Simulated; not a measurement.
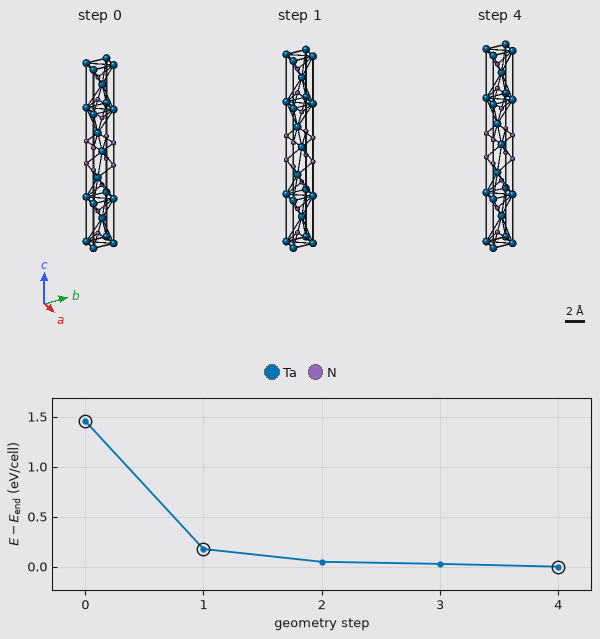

Frames of a relaxation of a crystal of TaN (a generated structure, set up in P-6m2), marked on the history of the run. The picture is a ball-and-stick view of the cell of the calculation, seen slightly off an axis.

Case: stacking ABACBCAB.

All numbers below come from DFT PBE, scalar-relativistic, plane waves, PAW. Settings: plane-wave cutoff 420 eV; k-point mesh 12 × 12 × 3; occupations gaussian; smearing width 0.1 eV; no spin polarisation; cell and atoms relaxed; force threshold 0.01 eV/Å; at most 45 steps.

Describe the path.

The run was cut off at its time limit before it had confirmed the relaxation, so the last structure need not be the relaxed one. The largest moves relative to the cell, 0.092 Å, are those of Ta atoms. By element the largest moves are Ta 0.092 Å, N 0.037 Å. The volume changes by −0.2 %, with a = b 3.130 → 3.010 Å (−3.8 %), c 20.316 → 21.916 Å (+7.9 %). Some distances before and after: Ta–Ta 3.117 → 3.295 Å, Ta–Ta 3.117 → 3.272 Å, Ta–Ta 3.130 → 3.010 Å, N–Ta 2.209 → 2.250 Å. Among the angles between lasting bonds that change: Ta–N–Ta 90.2° → 84.0°, Ta–N–Ta 90.2° → 85.0°, Ta–N–Ta 89.8° → 94.9°. The space group stays P-6m2 (No. 187). The energy falls by 1.457 eV per cell of the calculation in 4 geometry steps. The largest force component goes from 1.6 to 0.11 eV/Å. Pressure: 0.62 GPa at the start and 0.69 GPa at the end. From step 0 to 1: Ta atoms move most (0.07 Å), energy −1.280 eV per cell of the calculation. From step 1 to 4: N atoms move most (0.05 Å), volume −0.2 %, energy −0.177 eV per cell of the calculation.

Cost: the PBE cell relaxation behind this (16 atoms in its input) was stopped at its time limit after 12 min of wall time on one thread of Arm Neoverse N1, with a peak memory of 0.76 GiB. Launch command: `dft run input.yaml --threads 1 --pin off --max-ram 2560MiB --backend cpu --events-out ev --progress --plain --runs-dir out`. The host was shared with other jobs. The program was a development build.
